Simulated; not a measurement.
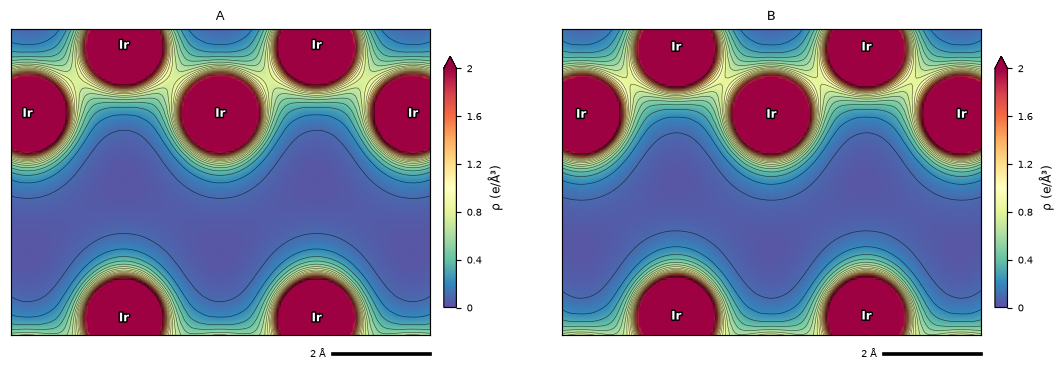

Ir. The valence electron density of two cells that differ in size, on the (11̄0) plane of each (indices in the axes of the calculation cell), at one length scale and on one colour scale: A has 22.5 Å³ an atom and B 21.6.

All numbers below come from DFT, PBE, plane waves (420 eV) with PAW, scalar-relativistic.

The density is the valence pseudo-density of a PAW calculation; it isn't the true density close to the nuclei.

Q: What changes from the larger cell to the smaller?

A: From the larger cell to the smaller, the shortest Ir–Ir contact goes from 2.44 to 2.41 Å, and the density at its midpoint from 0.76 to 0.81 e/Å³.

Of two timed runs behind this, the shorter took 5 s of wall time and the longer 10 s, on one thread of Intel Xeon Platinum 8259CL (Skylake/Cascade Lake). Shared hosts; development build.
